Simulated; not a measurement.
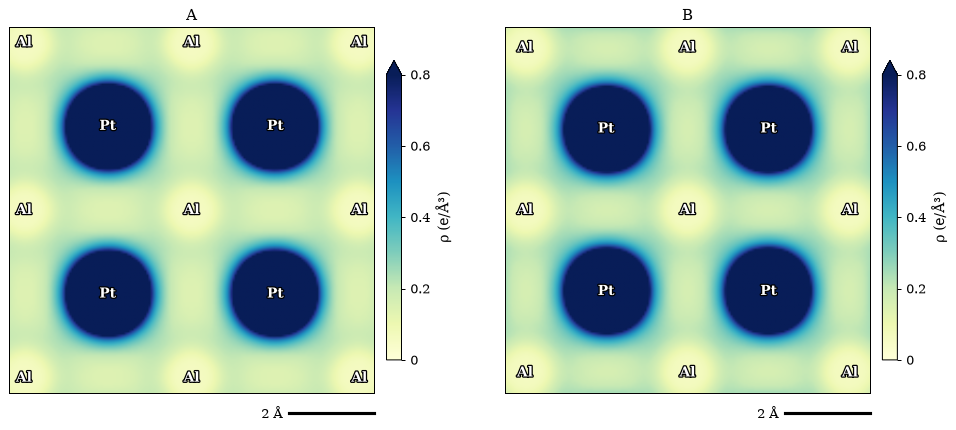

AlPt3. The valence charge density (pseudo) of two cells that differ in size, on the (001) plane of each (indices in the axes of the calculation cell), at one length scale and on one colour scale: A has 15.0 Å³ an atom and B 13.7.

Space group Pm-3m; a generated structure, not necessarily the stable one; computed without spin polarisation.

The calculation used DFT PBE, scalar-relativistic, plane waves, PAW.

The larger cell:

```cif
data_structure
_symmetry_space_group_name_H-M 'P 1'
_symmetry_Int_Tables_number 1
_cell_length_a 3.9191
_cell_length_b 3.9191
_cell_length_c 3.9191
_cell_angle_alpha 90.000
_cell_angle_beta 90.000
_cell_angle_gamma 90.000
_cell_volume 60.20
loop_
_atom_site_label
_atom_site_type_symbol
_atom_site_fract_x
_atom_site_fract_y
_atom_site_fract_z
_atom_site_occupancy
Al1 Al 0.50000 0.50000 0.50000 1
Pt1 Pt 0.00000 0.00000 0.50000 1
Pt2 Pt 0.50000 0.00000 0.00000 1
Pt3 Pt 0.00000 0.50000 0.00000 1
```

The smaller cell: a = 3.798 Å, b = 3.798 Å, c = 3.798 Å, α = 90.00°, β = 90.00°, γ = 90.00°.

> What changes from the larger cell to the smaller?

From the larger cell to the smaller, the shortest Al–Pt contact goes from 2.77 to 2.69 Å, and the density at its midpoint from 0.3 to 0.35 e/Å³; the pressure goes from 0.0 to 27 GPa.

Run times: of two timed runs behind this (PBE single point; inputs of 4 atoms), the shorter took 3.8 s of wall time and the longer 19 s, on one thread of Intel Xeon 6975P-C (Granite Rapids). Launch command: `dft run input.yaml --threads 1 --pin off --max-ram 2560MiB --backend cpu --events-out ev --progress --plain --runs-dir out`. The hosts were shared with other jobs. The program was a development build.
